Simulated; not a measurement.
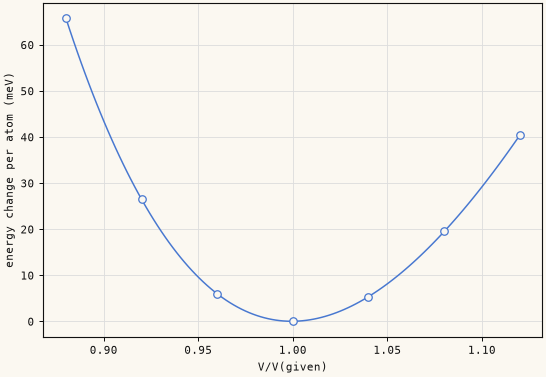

The plot gives the computed energy change per atom against V/V(given).

Calculation: plane-wave DFT, scalar-relativistic PAW made under PBE with cores redone for the functional, no dispersion; the given relaxed cell is scaled uniformly, energy at zero smearing counts from the unscaled cell, pressure at the given Fermi-Dirac smearing is positive in compression. Level: PBEsol, no spin polarisation.

> For which of these solids was it computed?
A. As, P6_3/mmc (No. 194), 18.4 Å³/atom
B. Ta, P6_3/mmc (No. 194), 18.1 Å³/atom
C. In, P6_3/mmc (No. 194), 25.7 Å³/atom

C, In: energy change per atom from 0.00 meV to 65.76 meV, V0 25.67 Å³/atom, B0 44 GPa. The others give: Ta, energy change per atom from 0 meV to 202 meV, V0 18.13 Å³/atom, B0 201 GPa; As, energy change per atom from 0.00 meV to 91.75 meV, V0 18.37 Å³/atom, B0 92.5 GPa.

Cost: 21 timed runs behind this (PBEsol equation of state; inputs of 2 to 4 atoms) took 1.5 to 7.4 s of wall time each (median 2.2 s), on 2 threads of Arm Neoverse V1 (where recorded). Some hosts were shared, so the times are rough. The program was a development build.
